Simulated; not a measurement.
Geometry relaxation, with input and output: YbGe2Pd2 (part 2 of 2)

Continued. System: YbGe2Pd2 (5 atoms in the cell). Method: DFT PBE, scalar-relativistic, plane waves, PAW, no spin polarisation; cutoff 420 eV, 10×10×10 k-mesh, Gaussian smearing of 0.05 eV. The structure was built on a prototype by a generator; it need not be a known phase.

Geometry of the input (Å; fractional positions):
```
-2.1604  2.1604  5.0881
2.1604  -2.1604  5.0881
2.1604  2.1604  -5.0881
Yb 0.0000  0.0000  0.0000
Pd 0.7500  0.2500  0.5000
Pd 0.2500  0.7500  0.5000
Ge 0.3769  0.3769  -0.0000
Ge 0.6231  0.6231  0.0000
```

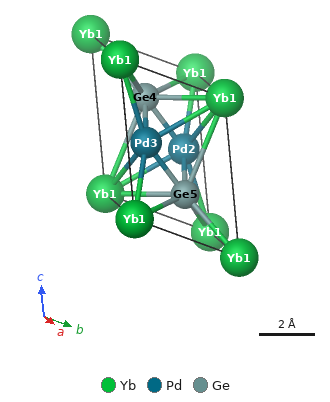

Figure 1. The geometry at step 3 of the log (ball-and-stick view of the reduced cell, seen slightly off an axis; atoms are numbered from 1 in the order of the input).

```
basis re-selected at this cell: Δ(F+E_penalty+E_count) = +1.400e-4 eV, ΔP = +0.001 GPa vs the last step (what re-selecting the basis moved, of the pressure what is left beyond the Pulay correction that the steps carried, after the strain that the cell walked since its last selection, with what the two solves' SCF thresholds leave and, on support functions, any second-order correction that the steps lacked; it is no measure of the basis error at this ecutwfc). This SCF's stress stands 1.04e-2 GPa from its target on what of the cell is left free (relax.cell.stress_tol is 5.00e-2 GPa) and its largest allowed force component is 7.48e-4 eV/Å (relax.f_tol is 5.00e-3 eV/Å): within both
SCF converged after 6 iterations
Free energy (F): -36334.254137 eV
Harris-Foulkes:  -36334.254137 eV  (|F-HF|=4.37e-11)
Internal energy: -36334.247586 eV  (E = F + TS)
E sigma→0 (E₀):  -36334.250861 eV
Entropy (-TS):   -0.006550 eV (-1.310 meV/atom)
Fermi energy:    14.787751 eV
--- Per-component energies (eV) ---
  E_band       = -499.192334
  E_kinetic    = 1608.024336
  E_local      = -14074.104009  (includes V_loc(G=0)·N_el)
  E_nonlocal   = 1816.733579
  E_hartree    = 6037.443070
  E_xc         = -654.690471
  E_vxc        = -759.826030  (∫ρ·V_xc dr)
  E_paw        = -18892.503959  (= ΣΔE_a)
  E_vpaw       = -1164.907142  (= ΣTr[D̂ρ^β])
  E_aug_tail   = 0.000927  (compensation charges beyond the density's cutoff)
  E_ewald      = -12175.151059
  E_smearing   = -0.006550  (= −TS)
  E_closure    = 0.000000  (closes the sum)
  Σ components = -36334.254137   (vs F -36334.254137, Δ=0.00e0)
--- Forces (eV/Å), atoms counted from 1 ---
  atom   1  Yb     0.00000000    -0.00000000     0.00000000
  atom   2  Pd     0.00000000     0.00000000     0.00000000
  atom   3  Pd    -0.00000000    -0.00000000    -0.00000000
  atom   4  Ge     0.00000000     0.00000000    -0.00074795
  atom   5  Ge    -0.00000000    -0.00000000     0.00074795
  max |Σ_I F_I| component: 4.16e-17 eV/Å
--- Stress (GPa, compression-positive) ---
        0.000569      -0.000000       0.000000
       -0.000000       0.000569      -0.000000
        0.000000      -0.000000       0.010420
  P = ⅓ Tr σ = 0.0039 GPa (0.039 kbar)
--- Band table (eV; the first three rows and the last of 102) ---
  k-point 0: bands = ["-69.9819", "-69.9730", "-36.5998", "-35.7582", "-35.7582", "-35.7183", "-35.7048", "-35.6918", "-35.6918", "-9.7491", "-9.6764", "-9.6764", "-9.6112", "-9.6041", "-9.6008", "-9.5937", "-9.5937", "-9.5862", "-9.5479", "-8.9298", "-8.9298", "-8.9139", "3.8024", "6.7801", "9.1134", "10.2284", "10.2284", "10.4378", "11.6225", "11.7961", "11.7961", "12.1574", "12.5607", "12.7179", "13.4017", "14.0548", "14.0548", "14.4539", "14.4539", "14.5093", "14.5369", "14.5556", "14.5627", "14.5627", "15.5195", "16.6117", "16.6117", "17.1623", "18.8087", "19.4692", "19.7481", "19.7711", "21.2622"]
  k-point 1: bands = ["-69.9815", "-69.9734", "-36.5997", "-35.7590", "-35.7513", "-35.7176", "-35.7054", "-35.6989", "-35.6912", "-9.7492", "-9.6769", "-9.6757", "-9.6112", "-9.6037", "-9.6026", "-9.5941", "-9.5938", "-9.5865", "-9.5470", "-8.9333", "-8.9328", "-8.9139", "3.9297", "6.8033", "9.2503", "10.0342", "10.3142", "10.5573", "11.2635", "11.7482", "12.1084", "12.2271", "12.4502", "12.6621", "12.7939", "13.9777", "14.2524", "14.4501", "14.4717", "14.5249", "14.5514", "14.5573", "14.5603", "14.5645", "15.0575", "15.8117", "17.3230", "17.7365", "19.3412", "19.3692", "20.0446", "20.0600", "21.3573"]
  k-point 2: bands = ["-69.9804", "-69.9745", "-36.5994", "-35.7609", "-35.7333", "-35.7174", "-35.7158", "-35.7070", "-35.6897", "-9.7494", "-9.6782", "-9.6753", "-9.6109", "-9.6057", "-9.6028", "-9.5952", "-9.5941", "-9.5880", "-9.5450", "-8.9423", "-8.9407", "-8.9130", "4.2613", "6.8639", "9.4198", "9.8986", "10.5532", "10.8049", "10.9990", "11.3161", "11.9766", "12.1934", "12.1952", "12.4555", "12.6372", "13.7872", "14.3210", "14.3347", "14.5163", "14.5328", "14.5372", "14.5580", "14.5643", "14.5796", "14.5999", "15.1572", "18.1170", "18.5407", "19.0050", "19.7404", "20.2804", "20.9209", "20.9460"]
  k-point 101: bands = ["-69.9819", "-69.9730", "-36.6004", "-35.7582", "-35.7582", "-35.7176", "-35.7047", "-35.6918", "-35.6918", "-9.7498", "-9.6775", "-9.6775", "-9.6146", "-9.6008", "-9.5965", "-9.5923", "-9.5923", "-9.5904", "-9.5443", "-8.9296", "-8.9296", "-8.9231", "4.6523", "5.4199", "9.2310", "10.3364", "10.3364", "10.4523", "11.0248", "11.5469", "11.5469", "11.7651", "12.5606", "13.4016", "13.6833", "13.6833", "14.4968", "14.5199", "14.5239", "14.5239", "14.5471", "14.6669", "14.6669", "15.5512", "16.2302", "17.3352", "17.5265", "18.5961", "18.6220", "18.6220", "19.3056", "20.0383", "20.0383"]
--- Relaxed structure (4 steps of the walk, 4 accepted, 1 SCFs on fresh bases) ---
  F+E_penalty+E_count = -36334.25413652 eV   max|allowed force component| = 7.479e-4 eV/Å   (the final SCF, on the basis selected at the relaxed cell)
  cell:  # Å, volume = 94.5748 Å³
    - [-2.153367423948943, 2.153367423948943, 5.098928660086712]
    - [2.153367423948943, -2.153367423948943, 5.098928660086712]
    - [2.153367423948943, 2.153367423948943, -5.098928660086712]
  atoms:
    - { symbol: Yb, position: [2.3439259516289514e-20, 2.3439259516289457e-20, -3.482339173459528e-35] }
    - { symbol: Pd, position: [0.7500000000000001, 0.24999999999999994, 0.5000000000000001] }
    - { symbol: Pd, position: [0.24999999999999994, 0.7500000000000001, 0.5000000000000001] }
    - { symbol: Ge, position: [0.3779591569543234, 0.3779591569543234, -2.0846390734225284e-35] }
    - { symbol: Ge, position: [0.6220408430456766, 0.6220408430456766, -2.6155708652930586e-35] }
```

Trajectory as extended XYZ (Å, eV, eV/Å), 5 frames, from step=1 to step=5
```
5
Lattice="-2.1604 2.1604 5.0881 2.1604 -2.1604 5.0881 2.1604 2.1604 -5.0881" Properties=species:S:1:pos:R:3:forces:R:3 step=1 energy=-36334.25306 pressure_GPa=-0.23
Yb    0.0000    0.0000    0.0000    0.0000   0.0000   0.0000
Pd    0.0000    2.1604    2.5441    0.0000   0.0000   0.0000
Pd    2.1604    0.0000    2.5441    0.0000   0.0000   0.0000
Ge    0.0000    0.0000    3.8353    0.0000   0.0000   0.0791
Ge    0.0000    0.0000    6.3410    0.0000   0.0000  -0.0791
5
Lattice="-2.1566 2.1566 5.0878 2.1566 -2.1566 5.0878 2.1566 2.1566 -5.0878" Properties=species:S:1:pos:R:3:forces:R:3 step=2 energy=-36334.25402 pressure_GPa=0.02
Yb    0.0000    0.0000    0.0000    0.0000   0.0000   0.0000
Pd    0.0000    2.1566    2.5439    0.0000   0.0000   0.0000
Pd    2.1566    0.0000    2.5439    0.0000   0.0000   0.0000
Ge    0.0000    0.0000    3.8406    0.0000   0.0000   0.0375
Ge    0.0000    0.0000    6.3350    0.0000   0.0000  -0.0375
5
Lattice="-2.1541 2.1541 5.0950 2.1541 -2.1541 5.0950 2.1541 2.1541 -5.0950" Properties=species:S:1:pos:R:3:forces:R:3 step=3 energy=-36334.25426 pressure_GPa=0.03
Yb    0.0000    0.0000    0.0000    0.0000   0.0000   0.0000
Pd    0.0000    2.1541    2.5475    0.0000   0.0000   0.0000
Pd    2.1541    0.0000    2.5475    0.0000   0.0000   0.0000
Ge    0.0000    0.0000    3.8506    0.0000   0.0000   0.0009
Ge    0.0000    0.0000    6.3394    0.0000   0.0000  -0.0009
5
Lattice="-2.1534 2.1534 5.0989 2.1534 -2.1534 5.0989 2.1534 2.1534 -5.0989" Properties=species:S:1:pos:R:3:forces:R:3 step=4 energy=-36334.25428 pressure_GPa=0.00
Yb    0.0000    0.0000    0.0000    0.0000   0.0000   0.0000
Pd    0.0000    2.1534    2.5495    0.0000   0.0000   0.0000
Pd    2.1534    0.0000    2.5495    0.0000   0.0000   0.0000
Ge    0.0000    0.0000    3.8544    0.0000   0.0000  -0.0008
Ge    0.0000    0.0000    6.3435    0.0000   0.0000   0.0008
5
Lattice="-2.1534 2.1534 5.0989 2.1534 -2.1534 5.0989 2.1534 2.1534 -5.0989" Properties=species:S:1:pos:R:3:forces:R:3 step=5 energy=-36334.25414 pressure_GPa=0.00
Yb    0.0000    0.0000    0.0000    0.0000   0.0000   0.0000
Pd    0.0000    2.1534    2.5495    0.0000   0.0000   0.0000
Pd    2.1534    0.0000    2.5495    0.0000   0.0000   0.0000
Ge    0.0000    0.0000    3.8544    0.0000   0.0000  -0.0007
Ge    0.0000    0.0000    6.3435    0.0000   0.0000   0.0007
```

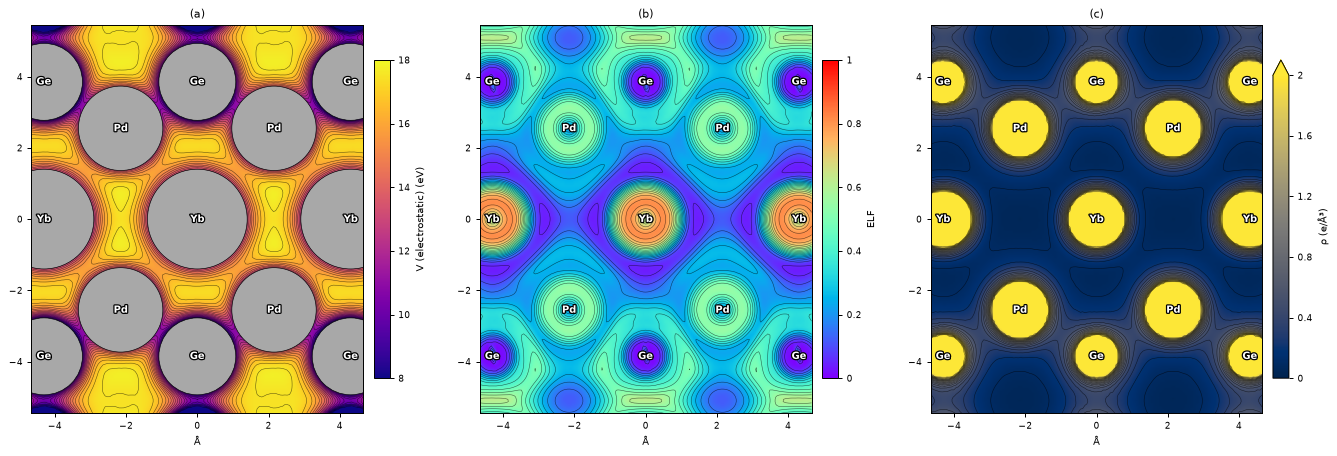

Figure 2. (a) electrostatic potential energy of an electron; (b) ELF; (c) valence charge density (pseudo) on the (100) plane of the conventional cell. Grey discs, where drawn, cover atomic cores. Ge–Pd (2.52 Å): ρ is about 0.43 e/Å³ halfway; the ELF is about 0.35 at the midpoint; no localised pair between them. Yb–Pd (3.34 Å): ρ is about 0.12 e/Å³ halfway; the ELF is about 0.15 at the midpoint (no shared electron pair). Away from the nuclei the density in this plane falls to 0.05 e/Å³ at its lowest. The strong features right at Yb and Pd lie inside the PAW spheres (semicore, d or f shells) and say nothing about bonding. Outside the cores the potential energy rises away from the atoms and is highest about 1.9 Å from the nearest atoms; outside the discs it spans about 10 eV, and its zero is arbitrary. In a PAW calculation such maps are meaningful between the atoms, not at the nuclei.

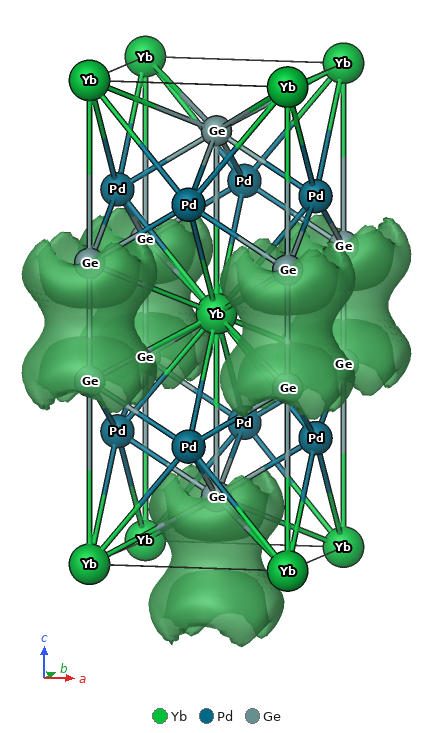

Figure 3. Isosurface of the electron localisation function at 0.45 (green), seen slightly off an axis. Only the valence region is drawn (cores and ρ < 0.01 e/Å³ removed). Sticks mark near contacts. The outline is the cell set on symmetry axes. The ELF exceeds this value in two regions between bonded Ge–Ge atoms (shared pairs), counted in one cell of 10 atoms. Along the contacts the grid gives the following. Ge–Ge (2.49 Å): the ELF peaks at about 0.60 between the atoms. Ge–Pd (2.52 Å): the ELF is about 0.35 at the midpoint (no localised pair between them).

Results in brief

- outcome: converged
- space group (tolerance 0.01 Å): I4/mmm (139)
- electrons treated: 88
- free energy: −36334.2541 eV
- Fermi energy: 14.788 eV
- gap on the k-point mesh: none (metallic)
- pressure: 0.00 GPa
- final volume: 94.57 Å³
- largest force (length of the vector) at the end: 0.001 eV/Å
- final cell: a = 5.939 Å, b = 5.939 Å, c = 5.939 Å, α = 137.48°, β = 137.48°, γ = 61.70°
- hardware: 8 threads of Arm Neoverse V2, 24 GiB of memory available, shared host
- wall time: 22 s (CPU time 2.8 min)
- peak memory: 0.85 GiB
